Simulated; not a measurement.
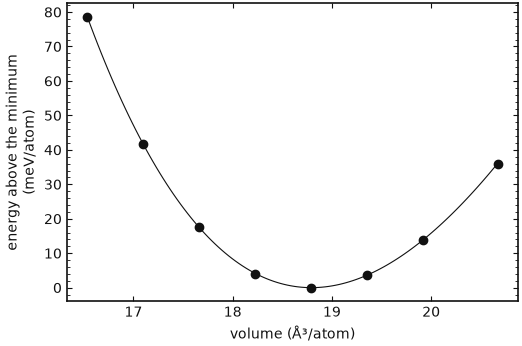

Computed with an electronic-structure code: third-order Birch-Murnaghan fit to density functional energies at scaled volumes of the given relaxed cell, shape and atoms relaxed at each volume (as far as symmetry leaves them free); energies count from the fitted minimum; plane waves with PAW datasets, Γ-centred k mesh. Level: PBE, no spin polarisation.

- wave cutoff: 420 eV
- k mesh: 8×8×8
- occupations: Gaussian
- smearing width: 0.02 eV

Cell as given: a = 6.099 Å, b = 6.099 Å, c = 6.099 Å, α = 98.80°, β = 98.80°, γ = 133.95°; 8 atoms.

**Figure.** Energy above the minimum against volume for CaO, space group I4/mcm (No. 140) (cell built by us, not taken from a database).

A third-order Birch–Murnaghan fit gives V0 = 18.79 Å³/atom, B0 = 73.4 GPa and B′ = 4.5. The energy above the minimum is 78.6 meV/atom at volume 16.535 Å³/atom and 36.0 meV/atom at 20.669 Å³/atom; the lowest computed point is at volume 18.790 Å³/atom (0.0 meV/atom).

Cost: 8 of the runs behind this (inputs of 8 atoms) took 71 s to 2.5 min of wall time each (median 88 s), on one thread of Intel Xeon Platinum 8259CL (Skylake/Cascade Lake). The hosts were shared with other jobs. The program was a development build.
